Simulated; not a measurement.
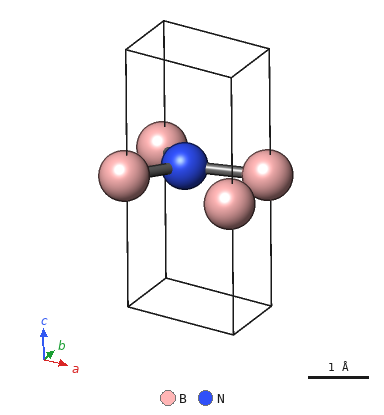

The figure gives a ball-and-stick picture of the atoms, viewed slightly off an axis. The wireframe shows the simulation cell.

```yaml
crystal:
  lattice:
    - [1.25591, -2.17551, -0.01854]
    - [1.25591, 2.17551, -0.01854]
    - [-0.22173, 0.00000, 4.45621]
  atoms:
    - { symbol: B, position: [0.95834, 0.04166, 0.50000] }
    - { symbol: N, position: [0.29166, 0.70834, 0.50000] }
```

Computational set-up: DFT r2SCAN, scalar-relativistic, plane waves, PAW, 500 eV cutoff, 10×10×6 k-mesh, Gaussian smearing of 0.02 eV, no spin polarisation.

Predict the Bader charges.

B +2.30 e; N -2.30 e.

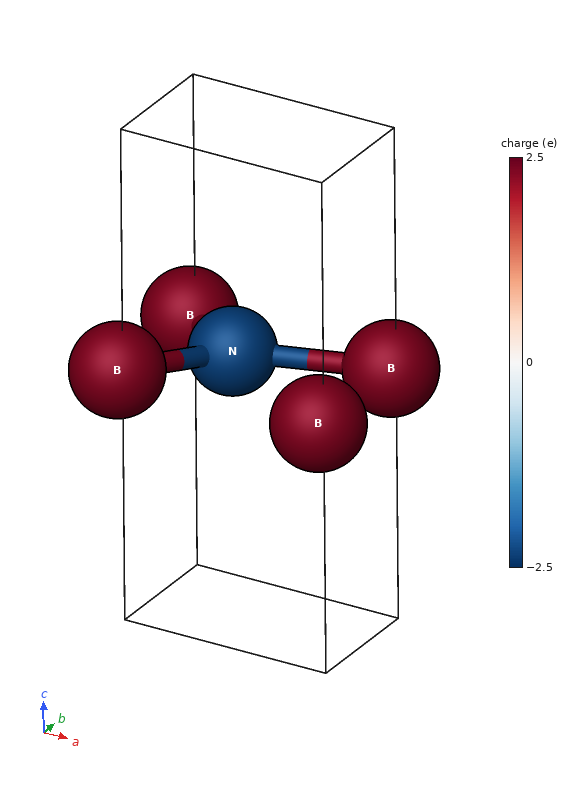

The atoms coloured by those charges.

The initial geometry was a structure based on an entry of the Crystallography Open Database. Earlier steps of the study, as a rule a relaxation of our own, may have changed the cell and positions, so they can lie some per cent off the listed ones. A calculation with the program used it as input.

The r2SCAN single point behind this (2 atoms in its input) needed 87 s of wall time on one thread of Arm Neoverse N1, with a peak memory of 0.41 GiB. Command: `dft run input.yaml --threads 1 --pin off --max-ram 2560MiB --backend cpu --events-out ev --progress --plain --runs-dir out`. The host was shared, and the program was a development build.
